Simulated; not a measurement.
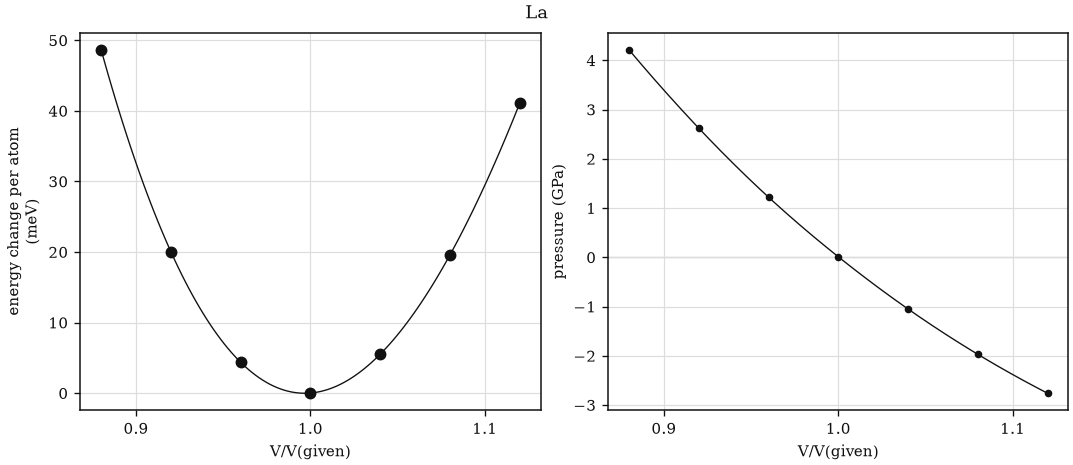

The plot gives the computed energy change per atom and pressure against V/V(given) for La, space group P6/mmm (No. 191).

Structure:
```cif
data_structure
_symmetry_space_group_name_H-M 'P 1'
_symmetry_Int_Tables_number 1
_cell_length_a 5.8063
_cell_length_b 5.8063
_cell_length_c 3.5183
_cell_angle_alpha 90.000
_cell_angle_beta 90.000
_cell_angle_gamma 120.000
_cell_volume 102.72
loop_
_atom_site_label
_atom_site_type_symbol
_atom_site_fract_x
_atom_site_fract_y
_atom_site_fract_z
_atom_site_occupancy
La1 La 0.00000 0.00000 0.00000 1
La2 La 0.33333 0.66667 0.50000 1
La3 La 0.66667 0.33333 0.50000 1
```

Calculation: plane-wave DFT, scalar-relativistic PAW made under PBE with cores redone for the functional, no dispersion; the given relaxed cell is scaled uniformly, energy at zero smearing counts from the unscaled cell, pressure at the given Fermi-Dirac smearing is positive in compression. Level: PBEsol, no spin polarisation.

| setting | value |
| --- | --- |
| wave cutoff | 420 eV |
| smearing width | 0.1 eV |
| k mesh | 7×7×10 |

V(given) is 34.24 Å³/atom.

Q: Give the fitted equation-of-state parameters.

A: A third-order Birch–Murnaghan fit gives V0 = 34.13 Å³/atom, B0 = 29 GPa.

Q: Read off the course of the pressure.

A: It falls from 4.21 GPa at V/V(given) 0.88 to −2.76 GPa at 1.12, and changes sign near 1.00.

Cost: 7 timed runs behind this (PBEsol equation of state; inputs of 3 atoms) needed 2.9 to 4.6 s of wall time each (median 3.7 s), on 2 threads (processor not recorded). The program was a development build.
